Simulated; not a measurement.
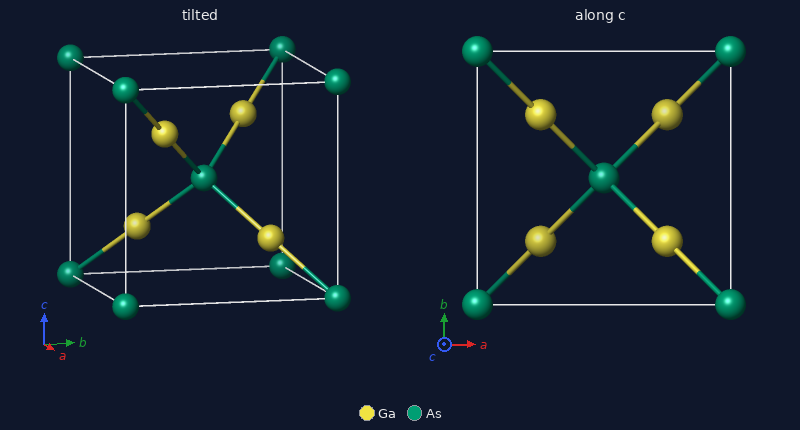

Drawn in the ball-and-stick manner and seen slightly off an axis and along the c axis. The lines enclose the conventional unit cell; boundary atoms appear with their images. Cell: a = 5.75 Å, b = 5.75 Å, c = 5.75 Å, α = 90.00°, β = 90.00°, γ = 90.00°.

Provenance: a structure type filled with these elements by a generator (whether the compound takes this form wasn't checked). Earlier steps of the study may have refined or changed the cell and positions. It went into a calculation with the program.

State composition, symmetry and coordination.

Answer. Its composition is Ga$_{2}$As. Its lattice is primitive cubic, its space group Pn-3m (No. 224). It belongs to the family called cuprite (Cu₂O) type. In the cell are 4 Ga, 2 As, which makes 2 formula units. Ga bonds to two As in a linear arrangement at about 2.5 Å. Each As atom has four Ga in a tetrahedral arrangement at about 2.5 Å around it. The bonds build a three-dimensional framework.

Computational set-up: DFT PBE, scalar-relativistic, plane waves, PAW, 420 eV cutoff, the zone sampled with 8×8×8 points, Gaussian smearing of 0.1 eV, no spin polarisation.

Is the electronic structure metallic or gapped?

Answer. No gap: in this calculation bands cross the Fermi level.

What does a Bader analysis give?

Answer. Ga +0.24 e; As -0.47 e.

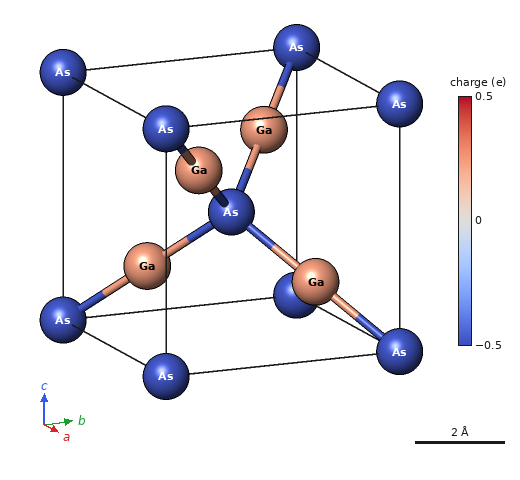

The atoms coloured by those charges. The run's cell of 6 atoms is drawn.

Has the structure come to rest?

Answer. Yes. All forces vanish to within 0.01 eV/Å. The pressure is 0.0 GPa, close to zero.

Run time: the PBE single point behind this (6 atoms in its input) took 74 s on one thread of AMD EPYC 9R45 (Zen 5), with a peak memory of 0.81 GiB. The command was `dft run input.yaml --threads 1 --pin off --max-ram 2560MiB --backend cpu --events-out ev --progress --plain --runs-dir out`. The host was shared, so the time is rough. The program was a development build.
